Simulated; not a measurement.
# Geometry relaxation of GeSi5 (part 2 of 2)

The same run, continued: GeSi5 (6 atoms in the cell); DFT PBE, scalar-relativistic, plane waves, PAW, no spin polarisation; cutoff 420 eV, 12×12×4 k-mesh, Gaussian smearing of 0.1 eV. The structure was made by a generator, so it may or may not be a known phase.

Geometry of the input (Å; fractional positions):
```
3.0275  0.0000  0.0000
0.0000  3.4603  0.0000
0.0000  0.0000  8.9177
Si 0.0000  0.0000  0.8387
Si 0.5000  0.5000  0.0000
Si 0.0000  0.0000  0.1613
Si 0.5000  0.5000  0.2997
Si 0.5000  0.5000  0.7003
Ge 0.0000  0.0000  0.5000
```

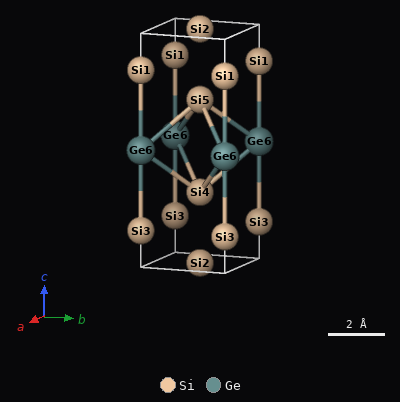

The geometry at step 5 of the log (ball-and-stick view of the cell of the calculation, seen slightly off an axis; atoms are numbered from 1 in the order of the input).

## The program's output, continued
```
SCF iter   1: F=—  HF=-7471.153091 eV  |F-HF|=—  |Δ(HF+E_count)|=         —  Δρ=7.29e-5  dr2=2.76e-5  ethr=7.99e-8  ⟨swp⟩=2.3  Hψ=19270  notcnv=0
preconditioner: auto → Kerker (q_TF=auto, 2.306 Å⁻¹)  [metal: Δε(μ)=0.001 eV  Ē_g=7.793 eV  σ=0.100 eV  W_gap=0.00  n_scr=18 (ndim 8)  ℏωp=18.8 eV  f_vac=0.000  D(μ)=2.57/eV (n_scr^D=18)]
SCF iter   2: F=—  HF=-7471.153134 eV  |F-HF|=—  |Δ(HF+E_count)|=   4.33e-5  Δρ=4.22e-5  dr2=7.38e-6  ethr=7.99e-8  ⟨swp⟩=1.0  Hψ=3387  notcnv=0
SCF iter   3: F=—  HF=-7471.153132 eV  |F-HF|=—  |Δ(HF+E_count)|=   1.88e-6  Δρ=8.41e-6  dr2=8.73e-8  ethr=2.17e-8  ⟨swp⟩=1.6  Hψ=3664  notcnv=0
SCF iter   4: F=-7471.153132 eV  HF=-7471.153132 eV  |F-HF|=1.96e-8  |Δ(HF+E_count)|=   1.95e-8  Δρ=3.56e-6  dr2=9.51e-9  ethr=5.83e-11  ⟨swp⟩=7.6  Hψ=19771  notcnv=0
SCF 9 converged in 4 iterations: F = -7471.153132 eV  dr2 = 9.51e-9
relax step   9: F+E_penalty+E_count = -7471.15313200 eV  Δ(F+E_penalty+E_count) = -1.851e-5 eV  max|allowed force component| = 2.505e-3 eV/Å  Δτ_max = 0.0012 Å  P = -0.008 GPa  Ω = 93.161 Å³  energy of the carried Pulay correction = -1.142e-5 eV  (4 SCF iters, dr2 threshold 1.98e-8 eV, accepted)
iter 1 solved again at ethr=7.96e-7 eV; its pass at ethr=3.10e-3 eV (dr2=2.71e-4 eV) is discarded
SCF iter   1: F=—  HF=-7471.153102 eV  |F-HF|=—  |Δ(HF+E_count)|=         —  Δρ=4.70e-6  dr2=1.42e-8  ethr=7.96e-7  ⟨swp⟩=2.3  Hψ=24470  notcnv=0
eigensolver tolerance schedule: the retry pair's looser diagonalisation over-reported the residual by 19005.85 of it (diagonalisation noise at an unbounded share of the residual, at the tolerance the schedule requests for it); recorded, not acted on — ethr = c·dr2/N_el stays at c = 1.0e-1
preconditioner: auto → Kerker (q_TF=auto, 2.306 Å⁻¹)  [metal: Δε(μ)=0.002 eV  Ē_g=7.793 eV  σ=0.100 eV  W_gap=0.01  n_scr=18 (ndim 8)  ℏωp=18.8 eV  f_vac=0.000  D(μ)=2.57/eV (n_scr^D=18)]
SCF iter   2: F=—  HF=-7471.153145 eV  |F-HF|=—  |Δ(HF+E_count)|=   4.31e-5  Δρ=1.93e-6  dr2=3.12e-9  ethr=4.19e-11  ⟨swp⟩=3.1  Hψ=6868  notcnv=0
SCF iter   3: F=—  HF=-7471.153145 eV  |F-HF|=—  |Δ(HF+E_count)|=  1.75e-10  Δρ=1.22e-6  dr2=1.37e-9  ethr=9.17e-12  ⟨swp⟩=2.0  Hψ=4116  notcnv=0
SCF iter   4: F=-7471.153145 eV  HF=-7471.153145 eV  |F-HF|=2.27e-11  |Δ(HF+E_count)|=  2.64e-11  Δρ=2.04e-7  dr2=4.62e-11  ethr=1.00e-12  ⟨swp⟩=4.5  Hψ=16824  notcnv=0
SCF 10 converged in 4 iterations: F = -7471.153145 eV  dr2 = 4.62e-11
relax step  10: F+E_penalty+E_count = -7471.15314470 eV  Δ(F+E_penalty+E_count) = -1.269e-5 eV  max|allowed force component| = 2.482e-3 eV/Å  Δτ_max = 0.0000 Å  P = -0.007 GPa  Ω = 93.161 Å³  stress off target by 2.36e-2 GPa  SCF on the basis re-selected at this cell (its energy is not comparable with the rows above)  (4 SCF iters)
```

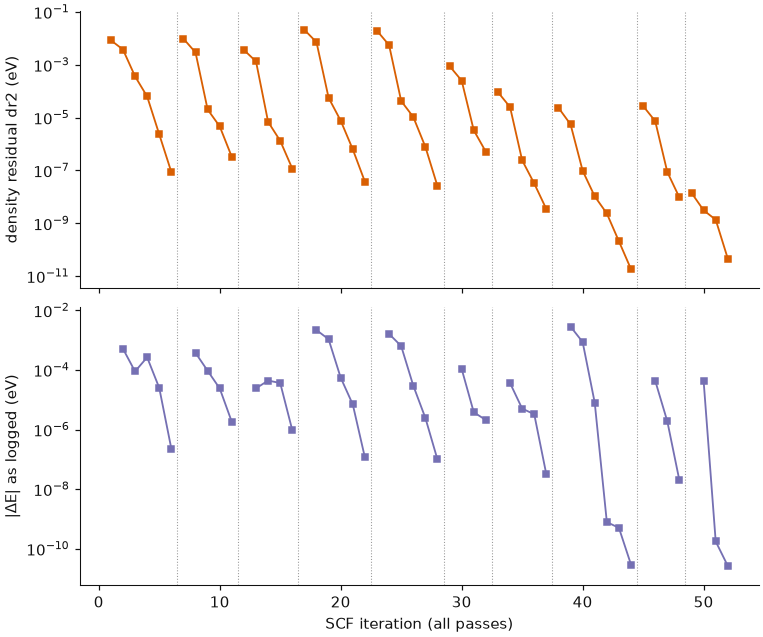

Convergence of the self-consistent field: density residual dr2 and size of the energy change against the SCF iteration. The dotted lines part the SCF passes of the relaxation: geometry steps, rejected trials and re-solves on a re-selected basis. The 10 passes take 4 to 7 iterations each, 52 in all.

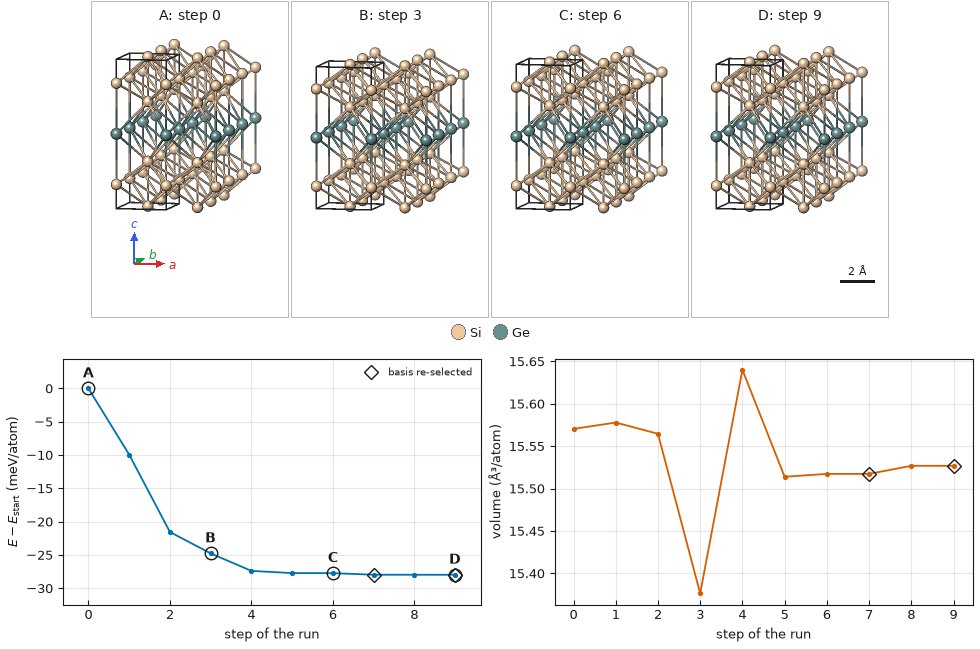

Frames of the relaxation (ball-and-stick view of the cell of the calculation, repeated 2 × 3 × 1, seen slightly off an axis) above the curves, on which the letters mark them (the first geometry is step 0 here and step 1 in the log).

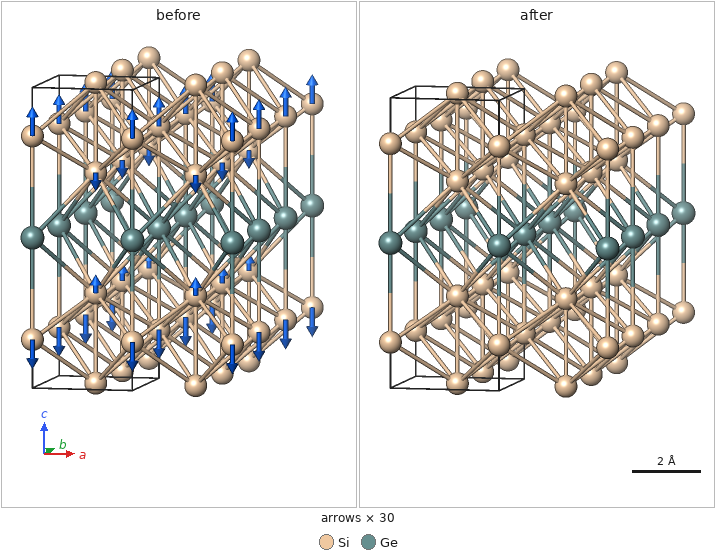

Before (left) and after (right) the relaxation, at one scale (ball-and-stick view of the cell of the calculation, repeated 2 × 3 × 1, seen slightly off an axis). The blue arrows give the displacements (without the part carried along by the change of the cell), magnified 30 times. The largest moves relative to the cell, 0.029 Å, are those of Si1 and Si3. Ge stays in place. Cell: a 3.028 → 3.288 Å (+8.6 %), b 3.460 → 3.290 Å (−4.9 %), c 8.918 → 8.611 Å (−3.4 %). Volume −0.3 %. Among the contacts that change: Si1–Si3 2.877 → 2.719 Å, Si1–Ge6 3.020 → 2.946 Å, Si2–Si4 2.673 → 2.599 Å, Si4–Ge6 2.911 → 2.885 Å. The space group (tolerance 0.01 Å) goes from Pmmm (No. 47) to P4/mmm (No. 123). The energy falls by 28.0 meV per atom in 7 geometry steps. The largest force component goes from 0.17 to 0.0025 eV/Å. Pressure: 0.05 GPa at the start and −0.01 GPa at the end. The energy change given includes the shifts at the re-selections in mid-walk, which come without any move. A last SCF at the same geometry on a re-selected plane-wave basis shifts the energy by next to nothing (0.0 meV per atom). (Atoms are counted from 1 in the order of the input.)

```
basis re-selected at this cell: Δ(F+E_penalty+E_count) = -1.269e-5 eV, ΔP = +0.000 GPa vs the last step (what re-selecting the basis moved, of the pressure what is left beyond the Pulay correction that the steps carried, after the strain that the cell walked since its last selection, with what the two solves' SCF thresholds leave and, on support functions, any second-order correction that the steps lacked; it is no measure of the basis error at this ecutwfc). This SCF's stress stands 2.36e-2 GPa from its target on what of the cell is left free (relax.cell.stress_tol is 5.00e-2 GPa) and its largest allowed force component is 2.48e-3 eV/Å (relax.f_tol is 1.00e-2 eV/Å): within both
SCF converged after 4 iterations
Free energy (F): -7471.153145 eV
Harris-Foulkes:  -7471.153145 eV  (|F-HF|=2.27e-11)
Internal energy: -7471.140288 eV  (E = F + TS)
E sigma→0 (E₀):  -7471.146716 eV
Entropy (-TS):   -0.012857 eV (-2.143 meV/atom)
Fermi energy:    10.391615 eV
--- Per-component energies (eV) ---
  E_band       = -25.232014
  E_kinetic    = 313.484193
  E_local      = -2897.581814  (includes V_loc(G=0)·N_el)
  E_nonlocal   = 542.479323
  E_hartree    = 1317.516649
  E_xc         = -354.975176
  E_vxc        = -302.731381  (∫ρ·V_xc dr)
  E_paw        = -4577.122050  (= ΣΔE_a)
  E_vpaw       = -315.915891  (= ΣTr[D̂ρ^β])
  E_aug_tail   = 0.000389  (compensation charges beyond the density's cutoff)
  E_ewald      = -1814.941801
  E_smearing   = -0.012857  (= −TS)
  E_closure    = -0.000000  (closes the sum)
  Σ components = -7471.153145   (vs F -7471.153145, Δ=0.00e0)
--- Forces (eV/Å), atoms counted from 1 ---
  atom   1  Si     0.00000000     0.00000000     0.00087380
  atom   2  Si    -0.00000000     0.00000000     0.00000000
  atom   3  Si     0.00000000    -0.00000000    -0.00087380
  atom   4  Si     0.00000000     0.00000000    -0.00248248
  atom   5  Si     0.00000000    -0.00000000     0.00248248
  atom   6  Ge     0.00000000    -0.00000000     0.00000000
  max |Σ_I F_I| component: 4.34e-19 eV/Å
--- Stress (GPa, compression-positive) ---
        0.002986       0.000000      -0.000000
        0.000000      -0.023577      -0.000000
       -0.000000      -0.000000      -0.001588
  P = ⅓ Tr σ = -0.0074 GPa (-0.074 kbar)
--- Band table (eV; the first three rows and the last of 147) ---
  k-point 0: bands = ["-14.3016", "-14.2938", "-14.2768", "-14.2767", "-14.2645", "-3.6550", "-1.7655", "-1.2452", "4.0949", "4.4612", "8.4781", "8.4913", "9.3433", "10.1631", "10.1762", "11.1575", "11.2239", "11.2370", "11.2584", "12.1732", "12.8518", "13.8984", "15.2550"]
  k-point 1: bands = ["-14.3016", "-14.2938", "-14.2768", "-14.2767", "-14.2645", "-3.5673", "-2.3464", "-0.3947", "2.4917", "6.2725", "8.5393", "8.5525", "9.4066", "9.8157", "9.8288", "10.3125", "11.0441", "11.8396", "11.8524", "12.2251", "12.6260", "13.6277", "14.3876"]
  k-point 2: bands = ["-14.3016", "-14.2938", "-14.2768", "-14.2767", "-14.2645", "-3.4369", "-2.7056", "0.7428", "1.1111", "8.3780", "8.4246", "8.6177", "8.6309", "9.4939", "9.5602", "9.5734", "10.5499", "12.2876", "12.9768", "12.9893", "13.0122", "13.0250", "13.4101"]
  k-point 146: bands = ["-14.2936", "-14.2896", "-14.2895", "-14.2726", "-14.2433", "2.3588", "2.7847", "2.9102", "3.5199", "3.7922", "3.7925", "4.6744", "4.6744", "6.2973", "6.8654", "7.2549", "7.5959", "8.2167", "8.2194", "8.2954", "8.2982", "13.6176", "14.1432"]
--- Relaxed structure (8 steps of the walk, 8 accepted, 2 SCFs on fresh bases) ---
  F+E_penalty+E_count = -7471.15314470 eV   max|allowed force component| = 2.482e-3 eV/Å   (the final SCF, on the basis selected at the relaxed cell)
  cell:  # Å, volume = 93.1614 Å³
    - [3.288284202988509, -4.8766553484196444e-32, 3.3410571970405795e-33]
    - [-6.660582364319516e-32, 3.2901436350239384, -1.1454742769655658e-32]
    - [9.841244068879315e-33, -2.952077510204994e-32, 8.610963984708524]
  atoms:
    - { symbol: Si, position: [-1.5653364957619336e-33, -8.330616936393739e-35, 0.8420949374360998] }
    - { symbol: Si, position: [0.5, 0.49999999999999994, -4.052616674340556e-21] }
    - { symbol: Si, position: [-1.8038892054557827e-33, 5.583941147883013e-35, 0.15790506256390024] }
    - { symbol: Si, position: [0.5, 0.49999999999999994, 0.3018637063225668] }
    - { symbol: Si, position: [0.5, 0.49999999999999994, 0.6981362936774332] }
    - { symbol: Ge, position: [2.7127087647477673e-33, -7.645759780683021e-36, 0.5] }
```

## Trajectory as extended XYZ (Å, eV, eV/Å), 10 frames, from step=1 to step=10
```
6
Lattice="3.0275 0.0000 0.0000 0.0000 3.4603 0.0000 0.0000 0.0000 8.9177" Properties=species:S:1:pos:R:3:forces:R:3 step=1 energy=-7470.98534 pressure_GPa=0.05
Si    0.0000    0.0000    7.4790    0.0000   0.0000   0.1691
Si    1.5138    1.7301    0.0000    0.0000   0.0000   0.0000
Si    0.0000    0.0000    1.4387    0.0000   0.0000  -0.1691
Si    1.5138    1.7301    2.6728    0.0000   0.0000   0.0828
Si    1.5138    1.7301    6.2449    0.0000   0.0000  -0.0828
Ge    0.0000    0.0000    4.4589    0.0000   0.0000   0.0000
6
Lattice="3.0996 0.0000 0.0000 0.0000 3.3847 0.0000 0.0000 0.0000 8.9091" Properties=species:S:1:pos:R:3:forces:R:3 step=2 energy=-7471.04497 pressure_GPa=-0.20
Si    0.0000    0.0000    7.4890    0.0000   0.0000   0.1139
Si    1.5498    1.6923    0.0000    0.0000   0.0000   0.0000
Si    0.0000    0.0000    1.4202    0.0000   0.0000  -0.1139
Si    1.5498    1.6923    2.6750    0.0000   0.0000  -0.0367
Si    1.5498    1.6923    6.2341    0.0000   0.0000   0.0367
Ge    0.0000    0.0000    4.4546    0.0000   0.0000   0.0000
6
Lattice="3.1964 0.0000 0.0000 0.0000 3.3116 0.0000 0.0000 0.0000 8.8225" Properties=species:S:1:pos:R:3:forces:R:3 step=3 energy=-7471.11464 pressure_GPa=-0.26
Si    0.0000    0.0000    7.4265    0.0000   0.0000   0.0621
Si    1.5982    1.6558    0.0000    0.0000   0.0000   0.0000
Si    0.0000    0.0000    1.3961    0.0000   0.0000  -0.0621
Si    1.5982    1.6558    2.6479    0.0000   0.0000  -0.0207
Si    1.5982    1.6558    6.1746    0.0000   0.0000   0.0207
Ge    0.0000    0.0000    4.4113    0.0000   0.0000   0.0000
6
Lattice="3.3440 0.0000 0.0000 0.0000 3.2576 0.0000 0.0000 0.0000 8.4690" Properties=species:S:1:pos:R:3:forces:R:3 step=4 energy=-7471.13388 pressure_GPa=1.02
Si    0.0000    0.0000    7.1411    0.0000   0.0000  -0.0017
Si    1.6720    1.6288    0.0000    0.0000   0.0000   0.0000
Si    0.0000    0.0000    1.3279    0.0000   0.0000   0.0017
Si    1.6720    1.6288    2.5445    0.0000   0.0000   0.1112
Si    1.6720    1.6288    5.9245    0.0000   0.0000  -0.1112
Ge    0.0000    0.0000    4.2345    0.0000   0.0000   0.0000
6
Lattice="3.3001 0.0000 0.0000 0.0000 3.2933 0.0000 0.0000 0.0000 8.6344" Properties=species:S:1:pos:R:3:forces:R:3 step=5 energy=-7471.14964 pressure_GPa=-0.66
Si    0.0000    0.0000    7.2788    0.0000   0.0000  -0.0338
Si    1.6501    1.6466    0.0000    0.0000   0.0000   0.0000
Si    0.0000    0.0000    1.3556    0.0000   0.0000   0.0338
Si    1.6501    1.6466    2.6080    0.0000   0.0000  -0.0285
Si    1.6501    1.6466    6.0264    0.0000   0.0000   0.0285
Ge    0.0000    0.0000    4.3172    0.0000   0.0000   0.0000
6
Lattice="3.2854 0.0000 0.0000 0.0000 3.2893 0.0000 0.0000 0.0000 8.6136" Properties=species:S:1:pos:R:3:forces:R:3 step=6 energy=-7471.15163 pressure_GPa=0.03
Si    0.0000    0.0000    7.2575    0.0000   0.0000  -0.0172
Si    1.6427    1.6447    0.0000    0.0000   0.0000   0.0000
Si    0.0000    0.0000    1.3562    0.0000   0.0000   0.0172
Si    1.6427    1.6447    2.6000    0.0000   0.0000  -0.0036
Si    1.6427    1.6447    6.0136    0.0000   0.0000   0.0036
Ge    0.0000    0.0000    4.3068    0.0000   0.0000   0.0000
6
Lattice="3.2853 0.0000 0.0000 0.0000 3.2912 0.0000 0.0000 0.0000 8.6108" Properties=species:S:1:pos:R:3:forces:R:3 step=7 energy=-7471.15169 pressure_GPa=0.01
Si    0.0000    0.0000    7.2523    0.0000   0.0000  -0.0042
Si    1.6426    1.6456    0.0000    0.0000   0.0000   0.0000
Si    0.0000    0.0000    1.3585    0.0000   0.0000   0.0042
Si    1.6426    1.6456    2.5993    0.0000   0.0000  -0.0019
Si    1.6426    1.6456    6.0115    0.0000   0.0000   0.0019
Ge    0.0000    0.0000    4.3054    0.0000   0.0000   0.0000
6
Lattice="3.2853 0.0000 0.0000 0.0000 3.2912 0.0000 0.0000 0.0000 8.6108" Properties=species:S:1:pos:R:3:forces:R:3 step=8 energy=-7471.15311 pressure_GPa=0.04
Si    0.0000    0.0000    7.2523    0.0000   0.0000  -0.0043
Si    1.6426    1.6456    0.0000    0.0000   0.0000   0.0000
Si    0.0000    0.0000    1.3585    0.0000   0.0000   0.0043
Si    1.6426    1.6456    2.5993    0.0000   0.0000  -0.0021
Si    1.6426    1.6456    6.0115    0.0000   0.0000   0.0021
Ge    0.0000    0.0000    4.3054    0.0000   0.0000   0.0000
6
Lattice="3.2883 0.0000 0.0000 0.0000 3.2901 0.0000 0.0000 0.0000 8.6110" Properties=species:S:1:pos:R:3:forces:R:3 step=9 energy=-7471.15313 pressure_GPa=-0.01
Si    0.0000    0.0000    7.2512    0.0000   0.0000   0.0009
Si    1.6441    1.6451    0.0000    0.0000   0.0000   0.0000
Si    0.0000    0.0000    1.3597    0.0000   0.0000  -0.0009
Si    1.6441    1.6451    2.5993    0.0000   0.0000  -0.0025
Si    1.6441    1.6451    6.0116    0.0000   0.0000   0.0025
Ge    0.0000    0.0000    4.3055    0.0000   0.0000   0.0000
6
Lattice="3.2883 0.0000 0.0000 0.0000 3.2901 0.0000 0.0000 0.0000 8.6110" Properties=species:S:1:pos:R:3:forces:R:3 step=10 energy=-7471.15315 pressure_GPa=-0.01
Si    0.0000    0.0000    7.2512    0.0000   0.0000   0.0009
Si    1.6441    1.6451    0.0000    0.0000   0.0000   0.0000
Si    0.0000    0.0000    1.3597    0.0000   0.0000  -0.0009
Si    1.6441    1.6451    2.5993    0.0000   0.0000  -0.0025
Si    1.6441    1.6451    6.0116    0.0000   0.0000   0.0025
Ge    0.0000    0.0000    4.3055    0.0000   0.0000   0.0000
```

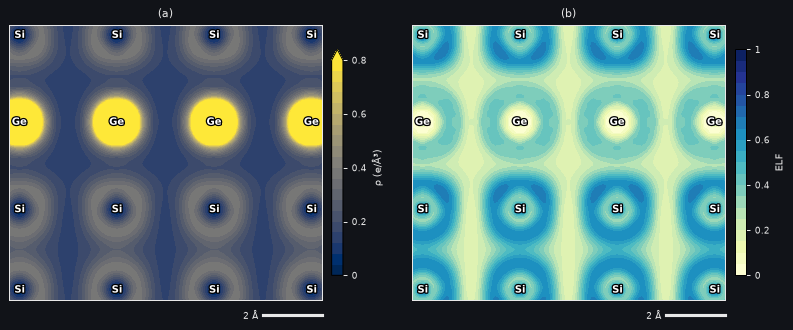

(a) valence charge density (pseudo); (b) ELF on the (100) plane of the conventional cell. Away from the nuclei the density in this plane falls to 0.12 e/Å³ at its lowest. The fields are those of the smooth PAW valence density.

## Results in brief

| quantity | value |
| --- | --- |
| outcome | converged |
| space group (tolerance 0.01 Å) | Pmmm (47) → P4/mmm (123) |
| electrons treated | 34 |
| free energy | −7471.1531 eV |
| Fermi energy | 10.392 eV |
| gap on the k-point mesh | none (metallic) |
| pressure | −0.01 GPa |
| final volume | 93.16 Å³ |
| largest force (length of the vector) at the end | 0.002 eV/Å |
| final cell | a = 3.288 Å, b = 3.290 Å, c = 8.611 Å, α = 90.00°, β = 90.00°, γ = 90.00° |
| hardware | 1 thread of AMD EPYC (Zen 3), 189 GiB of memory available, shared host |
| wall time | 4.6 min |
| peak memory | 0.58 GiB |
